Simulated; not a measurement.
# What a change does: geometry relaxation on Al2P2H

System: Al2P2H (10 atoms in the cell).
Method of the first run: DFT PBE, scalar-relativistic, plane waves, PAW, spin-polarised.

Text and figures count atoms from 1; the logs count them from 0 in places.

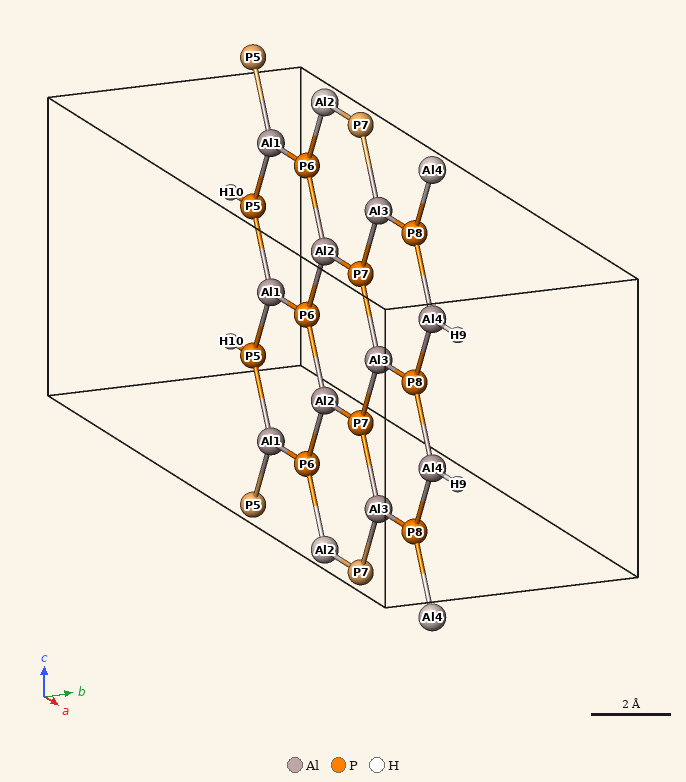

The starting structure (ball-and-stick view of the 2 repeat of the cell, with the vacuum cut short, seen slightly off an axis; neighbours outside the cell are drawn fainter; atoms are numbered from 1 in the order of the input). An atom can appear more than once, as a periodic image.

**Input file, the first run**
```yaml
crystal:
  lattice:
    - [23.4, 0.0, 0.0]
    - [0.0, 9.3, 0.0]
    - [0.0, 0.0, 3.9395179293]
  atoms:
    - { symbol: Al, position: [0.3017537, 0.4998657827, 0.0] }
    - { symbol: Al, position: [0.4475538114, 0.4998657827, 0.5] }
    - { symbol: Al, position: [0.5933539227, 0.4998657827, 1.0] }
    - { symbol: Al, position: [0.739154034, 0.4998657827, 0.5], spin: -1.0 }
    - { symbol: P, position: [0.2531536629, 0.5001342173, 0.5], spin: 1.0 }
    - { symbol: P, position: [0.3989537742, 0.5001342173, 0.0] }
    - { symbol: P, position: [0.5447538856, 0.5001342173, 0.5] }
    - { symbol: P, position: [0.6905539969, 0.5001342173, 0.0] }
    - { symbol: H, position: [0.8075300612, 0.5000546148, 0.5] }
    - { symbol: H, position: [0.1924699388, 0.4999666288, 0.5] }
basis:
  ecutwfc: 420
kpoints:
  mp_grid: { grid: [1, 1, 14] }
hamiltonian:
  xc: pbe
scf:
  occupations: { method: gaussian, width: 0.05 }
output:
  forces: true
  stress: true
  eigenvalues: true
  populations: true
  write_density: true
  write_potential: true
  elf: true
  volumetric_format: npy
magnetization:
  spin_polarized: true
relax:
  adjacent_minimum: "off"
  f_tol: 0.02
  max_steps: 45
  cell: { fix: [a, b, alpha, beta, gamma], stress_tol: 0.03 }
```

Launched with:
```bash
dft run input.yaml --threads 4 --pin off --max-ram 11264MiB --backend cpu --events-out ev --progress --plain --runs-dir out
```

Hardware: 4 threads of Intel Xeon @ 2.50GHz (Skylake/Cascade Lake), 189 GiB of memory available, shared host.

**Output, shortened to warnings, some set-up lines, iterations and results (the first run)**
```
WARN: the starting moments were not kept: the SCF closed with an absolute magnetisation of 1.1e-5 μB, where they sum to 2 μB in size (2 sites). That is at most 0.1 of that sum. Measured as dr2_m measures the in/out step, that magnetisation stands 4.1e-12 eV from none, at or under the dr2_threshold of 1.0e-7 eV: it is no larger than a step whose dr2_m would equal this threshold. The system may …
WARN: The output density's exchange-correlation potential varies sharply where the density is thin. Do not read a vacuum level from v_tot or v_xc, or from such a field of the output density. On a cell that repeats whose density bears no net charge and no dipole along the vacuum's axis use v_es (v_loc + v_h of the components); under efield.dipole_correction with no amplitude use v_es + v_field, …
Basis set: ecut = 420 eV, 16829 PW (Γ), exchange–correlation on 320×128×54 points (8 copies of the dense FFT grid, shifted against one another)
Symmetry: 2 space group operations
k-points: 8 of 14
Initial density: superposition of atomic densities (neutral atoms: chi_scale 0, normalization atom)
[...]
SCF iter   1: F=—  HF=-5207.305771 eV  |F-HF|=—  |Δ(HF+E_count)|=         —  Δρ=1.52e-2 (↑1.37e-2 ↓1.52e-2)  dr2=1.02e1  dr2_m=1.74e-1  M=0.000 μB ∫|m|=0.377 μB  β_m=0.30  …
SCF iter   2: F=—  HF=-5205.163102 eV  |F-HF|=—  |Δ(HF+E_count)|=    2.14e0  Δρ=9.31e-3 (↑8.56e-3 ↓9.31e-3)  dr2=3.09e0  dr2_m=8.90e-2  M=0.000 μB ∫|m|=0.321 μB  β_m=0.30  …
SCF iter   3: F=—  HF=-5204.409662 eV  |F-HF|=—  |Δ(HF+E_count)|=   7.53e-1  Δρ=4.01e-3 (↑4.01e-3 ↓3.60e-3)  dr2=2.55e-1  dr2_m=4.47e-2  M=0.000 μB ∫|m|=0.272 μB  β_m=0.30  …
SCF iter   4: F=—  HF=-5204.405036 eV  |F-HF|=—  |Δ(HF+E_count)|=   4.63e-3  Δρ=1.87e-3 (↑1.81e-3 ↓1.87e-3)  dr2=1.53e-2  dr2_m=2.36e-2  M=0.000 μB ∫|m|=0.212 μB  β_m=0.30  …
SCF iter   5: F=—  HF=-5204.426855 eV  |F-HF|=—  |Δ(HF+E_count)|=   2.18e-2  Δρ=1.35e-3 (↑1.35e-3 ↓1.30e-3)  dr2=3.93e-3  dr2_m=1.28e-2  M=0.000 μB ∫|m|=0.170 μB  β_m=0.30  …
[... 528 lines ...]
SCF iter   5: F=—  HF=-5204.918782 eV  |F-HF|=—  |Δ(HF+E_count)|=   1.39e-9  Δρ=1.44e-7 (↑1.44e-7 ↓1.44e-7)  dr2=5.29e-10  dr2_m=8.47e-14  M=0.000 μB ∫|m|=0.000 μB  β_m=0.68  …
SCF iter   6: F=—  HF=-5204.918782 eV  |F-HF|=—  |Δ(HF+E_count)|=  2.82e-10  Δρ=4.34e-8 (↑4.30e-8 ↓4.34e-8)  dr2=1.51e-10  dr2_m=1.80e-14  M=0.000 μB ∫|m|=0.000 μB  β_m=0.59  …
SCF iter   7: F=-5204.918782 eV  HF=-5204.918782 eV  |F-HF|=1.82e-12  |Δ(HF+E_count)|=  1.73e-11  Δρ=2.00e-8 (↑1.98e-8 ↓2.00e-8)  dr2=1.16e-11  dr2_m=8.09e-15  M=0.000 μB …
SCF 41 converged in 7 iterations: F = -5204.918782 eV  dr2 = 1.16e-11
relax step  41: F+E_penalty+E_count = -5204.91878157 eV  Δ(F+E_penalty+E_count) = +1.292e-3 eV  max|allowed force component| = 1.304e-2 eV/Å  Δτ_max = 0.0000 Å  P = -0.003 …
basis re-selected at this cell: Δ(F+E_penalty+E_count) = +1.292e-3 eV, ΔP = -0.003 GPa vs the last step (what re-selecting the basis moved, of the pressure what is left beyond the Pulay correction that the steps carried, after the strain that the cell walked since its last selection, with what the …
[...]
```

The input of the second run differs as follows (lines with − go, lines with + come):
```diff
-    - { symbol: Al, position: [0.739154034, 0.4998657827, 0.5], spin: -1.0 }
+    - { symbol: Al, position: [0.739154034, 0.4998657827, 0.5], spin: 1.0 }
```

Predict how the results change.

The energy is the same within 0.01 meV per atom. The SCF takes 453 iterations over all geometry steps against 456.

**Output, shortened to warnings, some set-up lines, iterations and results (the second run)**
```
WARN: the starting moments were not kept: the SCF closed with an absolute magnetisation of 1.2e-5 μB, where they sum to 2 μB in size (2 sites). That is at most 0.1 of that sum. Measured as dr2_m measures the in/out step, that magnetisation stands 4.9e-12 eV from none, at or under the dr2_threshold of 1.0e-7 eV: it is no larger than a step whose dr2_m would equal this threshold. The system may …
WARN: The output density's exchange-correlation potential varies sharply where the density is thin. Do not read a vacuum level from v_tot or v_xc, or from such a field of the output density. On a cell that repeats whose density bears no net charge and no dipole along the vacuum's axis use v_es (v_loc + v_h of the components); under efield.dipole_correction with no amplitude use v_es + v_field, …
Basis set: ecut = 420 eV, 16829 PW (Γ), exchange–correlation on 320×128×54 points (8 copies of the dense FFT grid, shifted against one another)
Symmetry: 2 space group operations
k-points: 8 of 14
Initial density: superposition of atomic densities (neutral atoms: chi_scale 0, normalization atom)
[...]
SCF iter   1: F=—  HF=-5207.305034 eV  |F-HF|=—  |Δ(HF+E_count)|=         —  Δρ=1.55e-2 (↑1.33e-2 ↓1.55e-2)  dr2=1.02e1  dr2_m=1.73e-1  M=0.000 μB ∫|m|=0.384 μB  β_m=0.30  …
SCF iter   2: F=—  HF=-5205.163013 eV  |F-HF|=—  |Δ(HF+E_count)|=    2.14e0  Δρ=9.57e-3 (↑8.27e-3 ↓9.57e-3)  dr2=3.10e0  dr2_m=8.90e-2  M=0.000 μB ∫|m|=0.327 μB  β_m=0.30  …
SCF iter   3: F=—  HF=-5204.409732 eV  |F-HF|=—  |Δ(HF+E_count)|=   7.53e-1  Δρ=3.85e-3 (↑3.77e-3 ↓3.85e-3)  dr2=2.56e-1  dr2_m=4.48e-2  M=0.000 μB ∫|m|=0.276 μB  β_m=0.30  …
SCF iter   4: F=—  HF=-5204.405076 eV  |F-HF|=—  |Δ(HF+E_count)|=   4.66e-3  Δρ=1.89e-3 (↑1.79e-3 ↓1.89e-3)  dr2=1.57e-2  dr2_m=2.37e-2  M=0.000 μB ∫|m|=0.214 μB  β_m=0.30  …
SCF iter   5: F=—  HF=-5204.426861 eV  |F-HF|=—  |Δ(HF+E_count)|=   2.18e-2  Δρ=1.34e-3 (↑1.34e-3 ↓1.31e-3)  dr2=3.92e-3  dr2_m=1.28e-2  M=0.000 μB ∫|m|=0.172 μB  β_m=0.30  …
[... 525 lines ...]
SCF iter   5: F=—  HF=-5204.918827 eV  |F-HF|=—  |Δ(HF+E_count)|=   1.89e-9  Δρ=9.44e-8 (↑9.44e-8 ↓9.35e-8)  dr2=1.74e-10  dr2_m=2.84e-13  M=0.000 μB ∫|m|=0.000 μB  β_m=0.72  …
SCF iter   6: F=—  HF=-5204.918827 eV  |F-HF|=—  |Δ(HF+E_count)|=  1.09e-10  Δρ=2.18e-8 (↑2.14e-8 ↓2.18e-8)  dr2=5.94e-11  dr2_m=4.35e-14  M=0.000 μB ∫|m|=0.000 μB  β_m=0.61  …
SCF iter   7: F=-5204.918827 eV  HF=-5204.918827 eV  |F-HF|=9.09e-13  |Δ(HF+E_count)|=  1.09e-11  Δρ=5.45e-9 (↑5.37e-9 ↓5.45e-9)  dr2=1.78e-12  dr2_m=1.83e-14  M=0.000 μB …
SCF 41 converged in 7 iterations: F = -5204.918827 eV  dr2 = 1.78e-12
relax step  41: F+E_penalty+E_count = -5204.91882670 eV  Δ(F+E_penalty+E_count) = +1.291e-3 eV  max|allowed force component| = 1.258e-2 eV/Å  Δτ_max = 0.0000 Å  P = +0.002 …
basis re-selected at this cell: Δ(F+E_penalty+E_count) = +1.291e-3 eV, ΔP = -0.003 GPa vs the last step (what re-selecting the basis moved, of the pressure what is left beyond the Pulay correction that the steps carried, after the strain that the cell walked since its last selection, with what the …
[...]
```

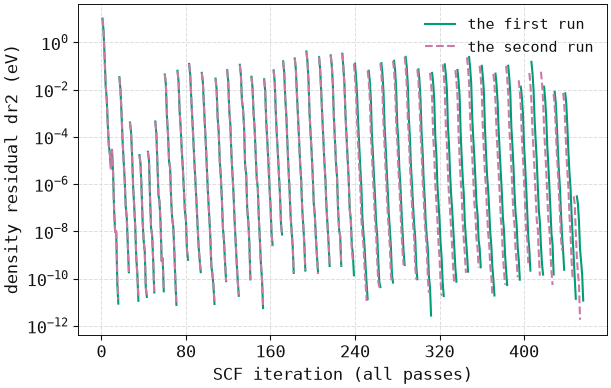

Convergence of the two runs: density residual dr2 against the SCF iteration. A break in a curve parts two SCF passes. The first run takes 456 iterations in all, and the second run takes 453.

**The two runs side by side**

| quantity | the first run | the second run |
| --- | --- | --- |
| outcome | converged | converged |
| free energy per atom (eV) | −520.4919 | −520.4919 |
| gap on the mesh (eV) | 2.58 | 2.59 |
| net moment of the cell (μB) | 0.00 | 0.00 |
| absolute moment of the cell (μB) | 0.00 | 0.00 |
| largest force (eV/Å) | 0.013 | 0.014 |
| SCF iterations | 456 | 453 |
| irreducible k-points | 8 | 8 |
| wall time (shared host) | 33 min | 34 min |

For both runs: Warnings: some starting moments were not kept; the exchange-correlation potential is rough where the density is thin.
